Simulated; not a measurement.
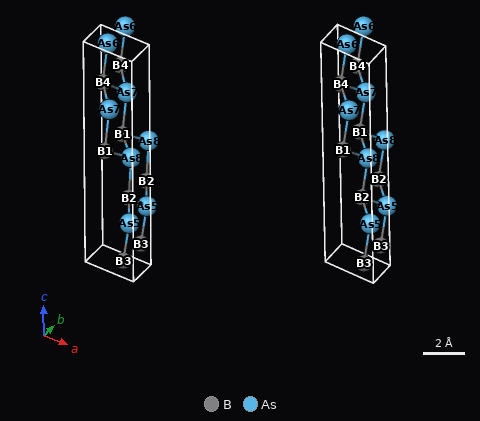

Two geometries of crystalline BAs (a generated structure, set up in P1) (coarse preliminary run), drawn at one scale. One is the start of a relaxation, the other its converged end. A ball-and-stick model of the cell of the calculation, reduced to other axes, repeated 1 × 2 × 1 with one cell outlined, seen slightly off an axis. Lengths and directions refer to the drawn axes.

The calculation used DFT PBE, scalar-relativistic, plane waves, PAW. Set-up: plane-wave cutoff 420 eV; k-point mesh 6 × 6 × 6; occupations gaussian; smearing width 0.1 eV; no spin polarisation; cell and atoms relaxed; force threshold 0.025 eV/Å; at most 60 steps.

**Which one is relaxed?**

The right one is the relaxed one. Over 3 accepted moves (4 points after the start) the energy falls by 216 meV per atom. The largest force component goes from 3.8 to 0.0029 eV/Å. Pressure: 0.22 GPa at the start and −0.02 GPa at the end. The SCF was repeated once at an unchanged geometry on a basis and grid sized afresh for the cell, which shifted the energy by 0.1 meV per atom at most. The atom that moves furthest relative to the cell is B2 (0.32 Å roughly along [−1 −1 0]). By element the largest moves are B 0.32 Å, As 0.22 Å. Cell: a 3.370 → 3.393 Å (+0.7 %), b 3.420 → 3.393 Å (−0.8 %), c 11.420 → 11.317 Å (−0.9 %), α 91.8° → 90.0°, β 96.3° → 98.6°, γ 119.1° → 120.0°. Volume −2.3 %. Among the contacts that change: B2–As5 2.439 → 2.080 Å, B2–As5 (another image) 1.849 → 2.080 Å, B2–As8 2.261 → 2.079 Å, B3–As6 2.246 → 2.081 Å. Bond angles that change, for instance: As5–B2–As8 124.4° → 109.6°, B1–As8–B2 96.0° → 109.5°, As5–B2–As5 121.5° → 109.3°. The space group (tolerance 0.01 Å) goes from P1 (No. 1) to R3m (No. 160). The run took 62 s on 4 threads of Arm Neoverse V2 (shared host), peak memory 0.71 GiB.
